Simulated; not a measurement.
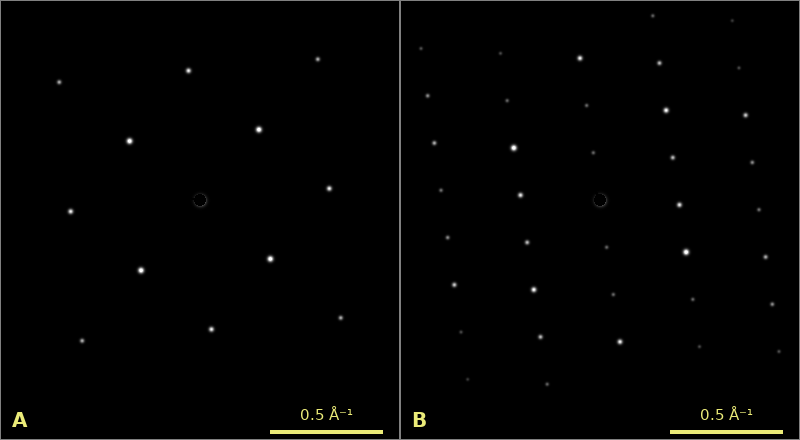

Kinematic electron diffraction patterns (200 kV, B = 0.5 Å², same scale, each along a low-index zone) of two structures of composition P, each relaxed at zero pressure with the program, DFT PBEsol, scalar-relativistic, plane waves, PAW.

The structures (standard cells):
1. Pm-3m (No. 221), a = 2.421 Å, 1 atom; generated start, possibly hypothetical
2. R-3m (No. 166), a = 3.289 Å, c = 13.967 Å (hexagonal axes), 9 atoms; generated start, possibly hypothetical

Which pattern belongs to which structure, and along which zone?

A is structure 1 along [001] or an equivalent direction: square net of 1 0 0 at d = 2.42 Å and 0 1 0 at d = 2.42 Å, 90.0° apart. B is structure 2 along [100] or an equivalent direction: oblique net of 0 0 3 at d = 4.66 Å and 0 -1 1 at d = 2.79 Å, 78.5° apart.

Rank the structures by their computed energy.

Structure 1 (Pm-3m, 14.19 Å³ an atom) is the lowest of these; structure 2 (R-3m, 14.53 Å³ an atom) lies about 210 meV an atom higher. These are static energies at 0 K; other structures, not shown, may lie lower still.

Run times: of two timed runs behind this (PBEsol cell relaxation), the shorter took 24 s of wall time and the longer 2 min, on one thread (processor not recorded). The program was a development build.
